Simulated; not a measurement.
Input file:

```
crystal:
  lattice:
    - [0.0, 2.3021091, 2.3021091]
    - [2.3021091, 0.0, 2.3021091]
    - [2.3021091, 2.3021091, 0.0]
  atoms:
    - { symbol: W, position: [0.0, 0.0, 0.0] }
    - { symbol: C, position: [0.75, 0.75, 0.75] }
hamiltonian:
  xc: { exchange: pbesol, correlation: pbesol, exx: { coeff: 0.25 } }
  pseudopotentials: { kind: paw }
kpoints:
  mp_grid: { grid: [5, 5, 5] }
scf:
  occupations: { method: fermi_dirac, width: 0.05 }
output:
  forces: true
  stress: true
  eigenvalues: true
  write_density: true
  write_potential: true
  elf: true
  volumetric_format: npy
```

Below, planes, directions and counts refer to the conventional cell (a = 4.60 Å, b = 4.60 Å, c = 4.60 Å, α = 90.00°, β = 90.00°, γ = 90.00°).

Space group F-43m; a cell that goes back to a database of computed crystals (as listed there, or changed since), not necessarily the ambient phase; a generated structure, not necessarily the stable one; computed pressure about 6 GPa in this cell.

All numbers below come from Kohn-Sham DFT of a periodic cell, PBEsol0, built-in PAW.

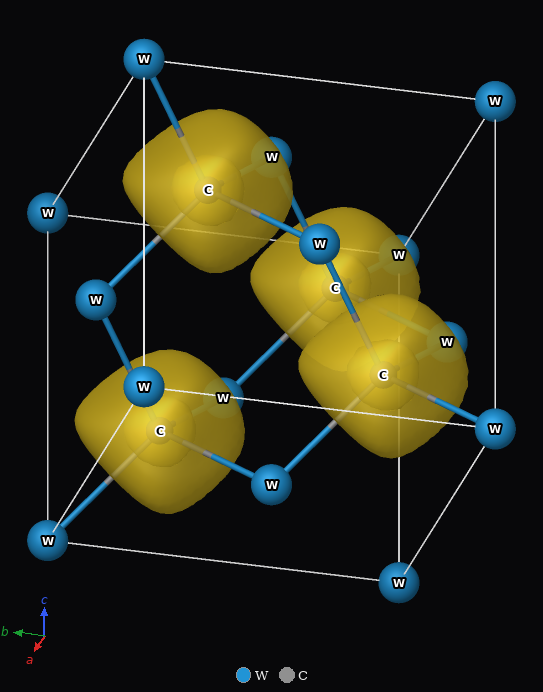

WC. Isosurface of the ELF at 0.6 (yellow), seen at an oblique angle. Only the valence region is drawn (cores and ρ < 0.01 e/Å³ removed). Sticks mark near contacts.

> Identify the bonds, lone pairs and shells in this picture.

The ELF exceeds this value in four regions wrapped around C (the valence shell of each), counted in one cell of 8 atoms. Any copies at cell faces, edges or corners count once.

Values along some short contacts:
W–C (1.99 Å): the ELF peaks at about 0.80 in the valence shell of C, 0.6 Å from its nucleus, and is about 0.35 at the midpoint.

> Metal or insulator at this level of theory?

It is metallic or semimetallic at this level of theory: no gap opens.

Timing: the PBEsol0 single point behind this (2 atoms in its input) took 17 s of wall time on one NVIDIA H100 GPU, with 2 threads of AMD EPYC 7R13 (Zen 3). The host was shared with other jobs. The program was a development build.
